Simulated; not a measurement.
System: Se, space group Im-3m (No. 229).

Starting cell:
```cif
data_structure
_symmetry_space_group_name_H-M 'P 1'
_symmetry_Int_Tables_number 1
_cell_length_a 2.9970
_cell_length_b 2.9970
_cell_length_c 2.9970
_cell_angle_alpha 109.471
_cell_angle_beta 109.471
_cell_angle_gamma 109.471
_cell_volume 20.72
loop_
_atom_site_label
_atom_site_type_symbol
_atom_site_fract_x
_atom_site_fract_y
_atom_site_fract_z
_atom_site_occupancy
Se1 Se 0.00000 0.00000 0.00000 1
```

Input of one of the runs behind the figure:
```
crystal:
  lattice:
    - [-1.7069186742, 1.7069186742, 1.7069186742]
    - [1.7069186742, -1.7069186742, 1.7069186742]
    - [1.7069186742, 1.7069186742, -1.7069186742]
  atoms:
    - { symbol: Se, position: [0.0, 0.0, 0.0] }
hamiltonian:
  xc: revpbe
  pseudopotentials:
    kind: paw
    paw:
      Se: "pseudopotentials/Se.paw"
basis:
  ecutwfc: 420
  fft_grid_basis: typed
kpoints:
  mp_grid: { grid: [14, 14, 14], shift: [0, 0, 0] }
magnetization:
  spin_polarized: false
scf:
  occupations: { method: fermi_dirac, width: 0.1 }
  lower_state_search: "off"
output:
  stress: true
  write_density: true
  write_potential: true
  elf: true
  volumetric_format: npy
```

Launched with:
```bash
dft run input.yaml --threads 2 --pin off --max-ram 5120MiB --backend cpu --events-out ev --progress --plain --runs-dir out
```

Method: plane-wave DFT, scalar-relativistic PAW made under PBE with cores redone for the functional, no dispersion; the given relaxed cell is scaled uniformly, energy at zero smearing counts from the unscaled cell, pressure at the given Fermi-Dirac smearing is positive in compression. Level: revPBE, no spin polarisation.

```csv
setting,value
wave cutoff,420 eV
smearing width,0.1 eV
k mesh,14×14×14
```

V(given) is 20.72 Å³/atom.

What does the calculation give for the energy change per atom and pressure against V/V(given)? The V/V(given) takes the values 0.88, 0.92, 0.96, 1.00, 1.04, 1.08, 1.12.

A third-order Birch–Murnaghan fit gives V0 = 20.81 Å³/atom, B0 = 67.2 GPa and B′ = 4.6. The energy change per atom is 85.26 meV at V/V(given) 0.88 and 47.40 meV at 1.12; the lowest computed point is at V/V(given) 1.00 (0.00 meV). The pressure falls from 12.08 GPa at V/V(given) 0.88 to −5.60 GPa at 1.12, and changes sign near 1.01.

| V/V(given) | energy change per atom (meV) | pressure (GPa) |
| --- | --- | --- |
| 0.88 | 85.26 | 12.08 |
| 0.92 | 36.01 | 7.26 |
| 0.96 | 9.09 | 3.40 |
| 1.00 | 0.00 | 0.33 |
| 1.04 | 5.20 | −2.13 |
| 1.08 | 21.79 | −4.07 |
| 1.12 | 47.40 | −5.60 |

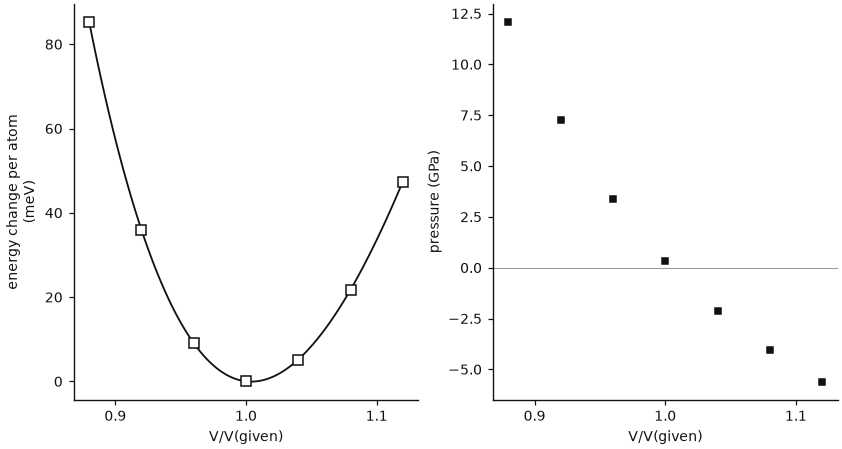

Time and hardware: 7 timed runs behind this (revPBE equation of state) took 0.73 to 1 s of wall time each (median 0.98 s), on 2 threads of Intel Xeon Platinum 8488C (Sapphire Rapids). The hosts were shared with other jobs. The program was a development build.
